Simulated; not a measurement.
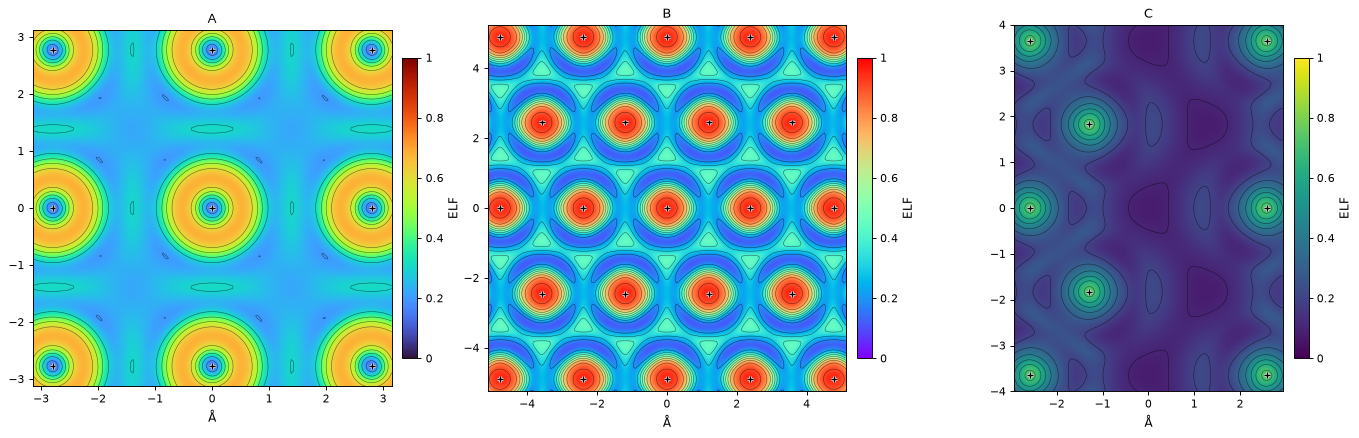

The ELF of 3 systems, each on a plane through atoms (crosses mark nuclei in the plane).

These are results of DFT, PBE, plane waves (420 eV) with PAW, scalar-relativistic, not measurements.

System 1: Cr, the (001) plane of the conventional cell. Space group Fddd; set up as Cr, beta-Sn type; a generated structure, not necessarily the stable one; a base cell at its own volume; computed without spin polarisation.

```
Cr
1.0
    -0.00002   -0.00002    2.38944
    -3.46360    3.46360    0.00000
    -5.68996   -5.68996    0.00006
Cr
8
Direct
  0.25000 0.25000 0.75000
  0.75000 0.75000 0.75000
  0.25000 0.75000 0.25000
  0.75000 0.25000 0.25000
  0.00000 0.00001 0.50000
  0.50000 0.50001 0.50000
  0.00000 0.50001 0.00000
  0.50000 0.00001 0.00000
```

System 2: Ru, the (010) plane of the conventional cell. Space group Cmcm; set up as Ru, beta-Sn type; a generated structure, not necessarily the stable one; changed on purpose from its base cell (volume × 1.08); computed pressure about −18 GPa in this cell; computed without spin polarisation.

```
CELL_PARAMETERS angstrom
0.42296 0.42296 -2.73448
-5.80878 5.80878 0.00000
1.91787 1.91787 0.59258
ATOMIC_POSITIONS crystal
Ru 0.50000 0.85579 0.75000
Ru 0.00000 0.35579 0.75000
Ru 0.50000 0.14421 0.25000
Ru 0.00000 0.64421 0.25000
```

System 3: Ni, the (101) plane of the conventional cell. Space group Fd-3m; set up as Ni, diamond; a generated structure, not necessarily the stable one; changed on purpose from its base cell (volume × 1.04); computed pressure about −3 GPa in this cell; computed without spin polarisation.

```cif
data_structure
_symmetry_space_group_name_H-M 'P 1'
_symmetry_Int_Tables_number 1
_cell_length_a 5.1640
_cell_length_b 5.1640
_cell_length_c 5.1640
_cell_angle_alpha 90.000
_cell_angle_beta 90.000
_cell_angle_gamma 90.000
_cell_volume 137.71
loop_
_atom_site_label
_atom_site_type_symbol
_atom_site_fract_x
_atom_site_fract_y
_atom_site_fract_z
_atom_site_occupancy
Ni1 Ni 0.75000 0.25000 0.25000 1
Ni2 Ni 0.25000 0.75000 0.25000 1
Ni3 Ni 0.25000 0.25000 0.75000 1
Ni4 Ni 0.75000 0.75000 0.75000 1
Ni5 Ni 0.50000 0.00000 0.00000 1
Ni6 Ni 0.00000 0.50000 0.00000 1
Ni7 Ni 0.00000 0.00000 0.50000 1
Ni8 Ni 0.50000 0.50000 0.50000 1
```

Q: Match each panel to its system.

A: Panel A is system 2, Ru: the plane holds Ru. Ru–Ru (2.78 Å): the ELF is about 0.30 at the midpoint (no shared electron pair shows on this line). Panel B is system 1, Cr: the plane holds Cr. Cr–Cr (2.39 Å): the ELF is about 0.25 at the midpoint (no localised pair shows between them). Panel C is system 3, Ni: the plane holds Ni. Ni–Ni (2.24 Å): the ELF is about 0.25 at the midpoint (no localised pair shows between them).

Cost: 3 timed runs behind this (PBE equation of state; inputs of 2 atoms) needed 6.9 to 81 s of wall time each, on one thread of Intel Xeon Platinum 8259CL (Skylake/Cascade Lake). Launch command: `dft run input.yaml --threads 1 --pin off --max-ram 3584MiB --backend cpu --events-out ev --progress --plain --runs-dir out`. The hosts were shared with other jobs. The program was a development build.
